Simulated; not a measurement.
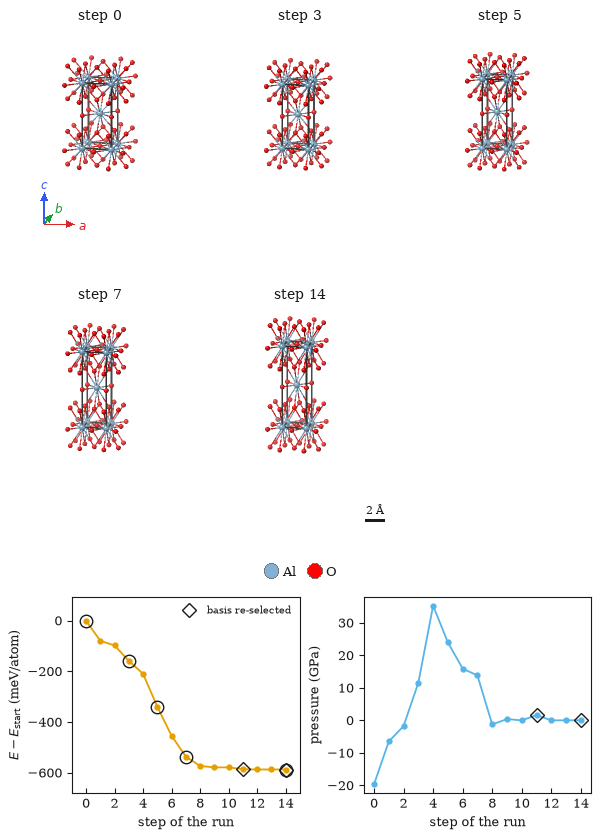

Frames of a relaxation of a crystal of AlO₃ (built on the TiAl3 (D0_22)_139 type) (coarse preliminary run), marked on the history of the run. Style: ball-and-stick. Shown: the conventional cell (2 times the calculation's cell), slightly off an axis. Lengths and directions refer to the drawn axes.

Case: TiAl3 (D0_22) type (I4/mmm, No. 139).

All numbers below come from DFT r2SCAN, scalar-relativistic, plane waves, PAW.

Input
```yaml
crystal:
  lattice:
    - [-1.6178156709, 1.6178156709, 3.613822018]
    - [1.6178156709, -1.6178156709, 3.613822018]
    - [1.6178156709, 1.6178156709, -3.613822018]
  atoms:
    - { symbol: Al, position: [0.0, 0.0, 0.0] }
    - { symbol: O, position: [0.5, 0.5, 0.0], spin: 0.89 }
    - { symbol: O, position: [0.25, 0.75, 0.5], spin: 1.25 }
    - { symbol: O, position: [0.75, 0.25, 0.5], spin: 1.25 }
basis:
  ecutwfc: 500
kpoints:
  mp_grid: { grid: [8, 8, 8] }
hamiltonian:
  xc: r2scan
scf:
  occupations: { method: gaussian, width: 0.1 }
  lower_state_search: "off"
output:
  forces: true
  stress: true
  eigenvalues: true
  populations: true
magnetization:
  spin_polarized: true
relax:
  adjacent_minimum: "off"
  f_tol: 0.04
  max_steps: 70
  cell: { stress_tol: 0.4 }
```

Run as
```bash
dft run input.yaml --threads 1 --pin off --max-ram 2560MiB --backend cpu --events-out ev --progress --plain --runs-dir out
```

Question: Describe the path.

Answer: No atom moves by more than 0.005 Å relative to the cell. Cell: a = b 3.236 → 2.679 Å (−17.2 %), c 7.228 → 8.965 Å (+24.0 %). Volume −15.0 %. Near-neighbour distances that change, for instance: Al1–O2 2.288 → 1.894 Å, Al1–O3 2.425 → 2.611 Å. The space group stays I4/mmm (No. 139). The energy falls by 587 meV per atom in 12 accepted moves (14 points after the start). All forces vanish by symmetry, so only the cell relaxes. Pressure: −19.70 GPa at the start and 0.01 GPa at the end. At 2 points the geometry stayed and the basis and grid were re-selected for the new cell (energy shift of 7.1 meV per atom at most each time). The program noted that the starting moments weren't kept. Energy changes below include the shifts from bases selected anew. From step 0 to 3: volume −21.3 %, energy −159 meV per atom. From step 3 to 5: volume −4.7 %, energy −181 meV per atom. From step 5 to 7: volume +4.9 %, energy −197 meV per atom. From step 7 to 14: volume +8.1 %, energy −50.9 meV per atom.

```csv
step,"E − E(0), meV/atom","pressure, GPa","volume, Å³/atom",note
0,0.00,-19.70,9.459,
1,-79.72,-6.51,8.528,
2,-97.97,-1.76,8.128,
3,-158.74,11.54,7.442,
4,-209.89,35.27,6.860,
5,-339.70,23.94,7.094,
6,-454.15,15.91,7.309,
7,-536.39,13.79,7.440,
8,-573.29,-1.27,7.932,
9,-578.95,0.40,7.936,
10,-578.95,-0.02,7.950,
11,-586.10,1.63,7.950,"same geometry, new basis"
12,-587.24,-0.01,8.035,
13,-587.28,0.01,8.043,
14,-587.32,0.01,8.043,"same geometry, new basis"
```

The r2SCAN cell relaxation behind this (4 atoms in its input) needed 2.1 min of wall time on one thread of Intel Xeon 6975P-C (Granite Rapids), with a peak memory of 0.63 GiB. The host was shared with other jobs. The program was a development build.
